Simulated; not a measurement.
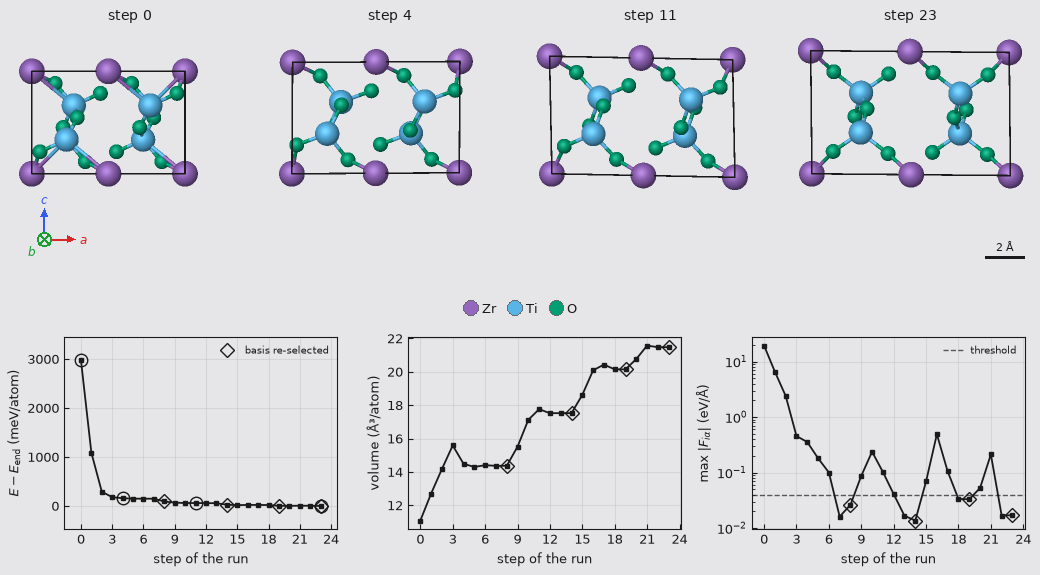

Frames of a relaxation of a crystal of ZrTi2O6 (a generated structure, set up in C2) (coarse preliminary run), marked on the history of the run. Style: ball-and-stick. Shown: the conventional cell (2 times the calculation's cell), along the b axis. Lengths and directions refer to the drawn axes.

Level of theory: DFT PBE, scalar-relativistic, plane waves, PAW.

The input:
```yaml
crystal:
  lattice:
    - [4.01221973, -2.31645614, 0.0]
    - [4.01221973, 2.31645614, 0.0]
    - [0.0, 0.0, 5.37018538]
  atoms:
    - { symbol: Zr, position: [0.45300001, 0.54699999, 0.0] }
    - { symbol: Ti, position: [0.0, 0.45300001, 0.33333333], spin: 1.0 }
    - { symbol: Ti, position: [0.54699999, 0.0, 0.66666667], spin: 1.0 }
    - { symbol: O, position: [0.697, 0.40799999, 0.215] }
    - { symbol: O, position: [0.89500001, 0.697, 0.54833334] }
    - { symbol: O, position: [0.40799999, 0.89500001, 0.88166667] }
    - { symbol: O, position: [0.59200001, 0.303, 0.785] }
    - { symbol: O, position: [0.303, 0.10499999, 0.45166666] }
    - { symbol: O, position: [0.10499999, 0.59200001, 0.11833333] }
basis:
  ecutwfc: 420
kpoints:
  mp_grid: { grid: [6, 6, 4] }
hamiltonian:
  xc: pbe
scf:
  occupations: { method: gaussian, width: 0.1 }
  lower_state_search: "off"
output:
  forces: true
  stress: true
  eigenvalues: true
  populations: true
magnetization:
  spin_polarized: true
relax:
  adjacent_minimum: "off"
  f_tol: 0.04
  max_steps: 70
  cell: { stress_tol: 0.4 }
```

Launched with:
```bash
dft run input.yaml --threads 4 --pin off --max-ram 8192MiB --backend cpu --events-out ev --progress --plain --runs-dir out
```

Q: Describe the path.

A: The largest moves relative to the cell, 0.64 Å, are those of O4 and O7. O4 goes along [2 −1 −1]. By element the largest moves are O 0.64 Å, Ti 0.24 Å, Zr 0.16 Å. The drawn cell changes as follows: a 8.024 → 10.406 Å (+29.7 %), b 4.633 → 5.759 Å (+24.3 %), c 5.370 → 6.452 Å (+20.1 %), β 90.0° → 91.1°; the volume changes by +93.7 %. Near-neighbour distances that change, for instance: Zr1–Ti2 2.952 → 3.710 Å, Zr1–Ti2 (another image) 2.952 → 3.673 Å, Ti2–Ti3 2.952 → 3.557 Å, Zr1–O4 1.516 → 1.965 Å. Bond angles that change, for instance: Zr1–O7–Ti3 137.9° → 157.9°, Ti2–O5–Ti3 137.9° → 154.6°, Zr1–O6–Ti3 137.9° → 152.1°. The space group stays C2 (No. 5). The energy falls by 2978 meV per atom in 19 accepted moves (23 points after the start). The largest force component goes from 19 to 0.017 eV/Å. Pressure: 175.19 GPa at the start and 0.10 GPa at the end. The SCF was repeated 4 times at an unchanged geometry on a basis and grid sized afresh for the cell, which shifted the energy by 56.5 meV per atom at most. The program noted that the starting moments weren't kept. Cost: 4.1 min on 4 threads of Intel(R) Xeon(R) 6975P-C (Granite Rapids) (shared host), peak memory 1 GiB. From step 0 to 4: O atoms move most (0.44 Å), volume +30.7 %, energy −2819 meV per atom. From step 4 to 11: O atoms move most (0.44 Å), volume +22.6 %, energy −98.6 meV per atom. From step 11 to 23: O atoms move most (0.55 Å), volume +20.9 %, energy −60.6 meV per atom.

```csv
step,"E − E(0), meV/atom","largest force component, eV/Å","pressure, GPa","volume, Å³/atom",note
0,0.00,19.4337,175.19,11.091,
1,-1889.69,6.5689,81.76,12.713,
2,-2684.94,2.4074,24.22,14.181,
3,-2797.44,0.4559,-8.29,15.593,
4,-2818.62,0.3550,1.09,14.495,
5,-2827.83,0.1813,-0.26,14.302,
6,-2828.65,0.1003,-0.10,14.410,
7,-2829.06,0.0161,0.07,14.372,
8,-2885.55,0.0263,5.20,14.372,"same geometry, new basis"
9,-2909.24,0.0874,3.10,15.518,
10,-2916.99,0.2378,-0.14,17.128,
11,-2917.19,0.1027,0.35,17.766,
12,-2919.77,0.0410,0.12,17.523,
13,-2919.78,0.0167,-0.03,17.528,
14,-2952.01,0.0137,1.92,17.528,"same geometry, new basis"
15,-2960.07,0.0694,0.88,18.623,
16,-2956.04,0.4908,-1.07,20.092,
17,-2955.95,0.1051,0.06,20.435,
18,-2958.17,0.0335,0.08,20.150,
19,-2974.40,0.0331,0.72,20.150,"same geometry, new basis"
20,-2974.70,0.0528,0.04,20.772,
21,-2971.70,0.2124,-0.80,21.574,
22,-2973.09,0.0169,0.03,21.478,
23,-2977.80,0.0171,0.10,21.478,"same geometry, new basis"
```
